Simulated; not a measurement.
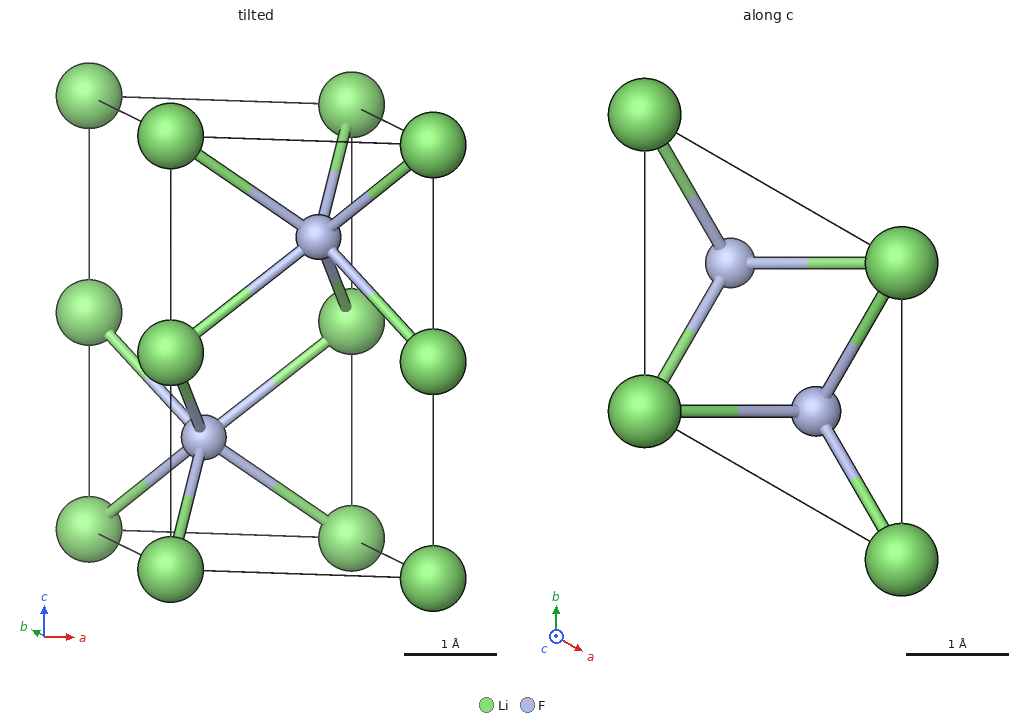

View slightly off an axis and along the c axis, drawn as a ball-and-stick model. The parallelepiped is the conventional unit cell.

LiF, nickel arsenide (NiAs) type, space group P6_3/mmc (No. 194), a = 2.928 Å, b = 2.928 Å, c = 4.783 Å, α = 90.00°, β = 90.00°, γ = 120.00°. Provenance: a structure type filled with these elements by a generator (whether the compound takes this form wasn't checked). The cell was then strained or its atoms displaced on purpose. The program was used for an electronic-structure calculation on it.

This one geometry was computed with an electronic-structure code (DFT, plane waves, PAW) at three levels of theory: PBE, HSE06 and r2SCAN. It was relaxed with r2SCAN and then strained.

Which level gives the highest pressure at this volume, and what does that say about its equilibrium volume?

Highest: PBE (-2.8 GPa), which points to the largest equilibrium volume. Lowest, with the smallest volume: r2SCAN (-6.4 GPa). Levels within 0.5 GPa of each other can't be told apart.

How does the band gap change with the level of theory?

PBE: a gap of 8.42 eV, direct; r2SCAN: a gap of 9.36 eV, direct; HSE06: a gap of 10.68 eV, direct.

Collect the results in a table.

| level | cutoff (eV) | k-mesh of the run's cell | gap (eV) | pressure (GPa) |
| --- | --- | --- | --- | --- |
| PBE | 420 | 12×12×6 | 8.42 | -2.8 |
| HSE06 | 420 | 9×9×4 | 10.68 | -5.4 |
| r2SCAN | 500 | 12×12×6 | 9.36 | -6.4 |

Gaps are taken on the k-mesh, the band path or extra points of each run.

Wall times with 4 atoms in the input: PBE single point, 1.8 s; r2SCAN single point, 3.5 s; HSE06 single point, 78 s. They ran on 4 threads (processor not recorded). Launch command: `dft run input.yaml --threads 4 --pin off --max-ram 3686MiB --backend cpu --events-out ev --progress --plain --runs-dir out`. The times give a sense of scale, and aren't a controlled comparison. The program was a development build.
